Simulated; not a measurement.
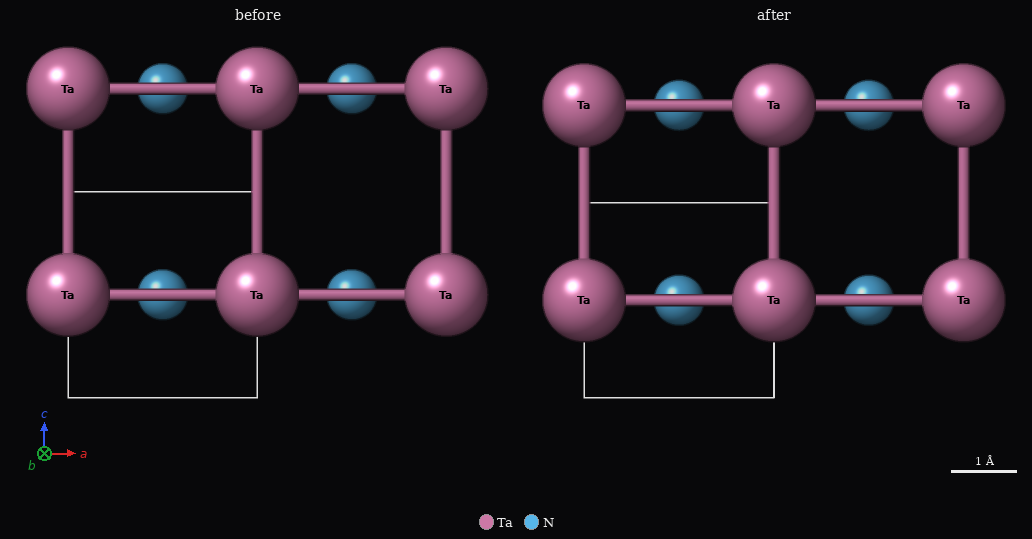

The structure of crystalline TaN (a generated structure, set up in P4/mmm) (coarse preliminary run) before (left) and after (right) a relaxation, at one scale.

Style: ball-and-stick. Shown: the cell of the calculation, repeated 2 × 1 × 2 with one cell outlined, along the b axis.

All numbers below come from an electronic-structure code, DFT PBE, scalar-relativistic, plane waves, PAW.

The input:
```yaml
crystal:
  lattice:
    - [2.9540668047, 0.0, 0.0]
    - [0.0, 2.9540668047, 0.0]
    - [0.0, 0.0, 3.2181319158]
  atoms:
    - { symbol: Ta, position: [0.0, 0.0, 0.5] }
    - { symbol: "N", position: [0.5, 0.5, 0.5] }
basis:
  ecutwfc: 420
kpoints:
  mp_grid: { grid: [6, 6, 6] }
hamiltonian:
  xc: pbe
scf:
  occupations: { method: gaussian, width: 0.1 }
  lower_state_search: "off"
output:
  forces: true
  stress: true
  eigenvalues: true
relax:
  adjacent_minimum: "off"
  f_tol: 0.04
  max_steps: 70
  cell: { stress_tol: 0.4 }
```

Launched with:
```bash
dft run input.yaml --threads 1 --pin off --max-ram 2560MiB --backend cpu --events-out ev --progress --plain --runs-dir out
```

### Describe what moved and what it gained.

The energy falls by 58.5 meV per cell of the calculation in 2 accepted moves (3 points after the start). All forces vanish by symmetry, so only the cell relaxes. Pressure: −1.29 GPa at the start and −0.12 GPa at the end. At 1 point the geometry stayed and the basis and grid were re-selected for the new cell (energy shift of 1.8 meV per cell of the calculation at most each time). The atoms keep their places relative to the cell (all moves are under 0.005 Å). The drawn cell changes as follows: a = b 2.954 → 2.965 Å (+0.4 %), c 3.218 → 3.045 Å (−5.4 %); the volume changes by −4.7 %. Among the contacts that change: Ta1–Ta1 3.218 → 3.045 Å, Ta1–Ta1 (another image) 2.954 → 2.965 Å, Ta1–N2 2.089 → 2.097 Å. The space group stays P4/mmm (No. 123). Cost: 4.6 s on 1 thread of Arm Neoverse V1, on a shared host, peak memory 0.28 GiB.
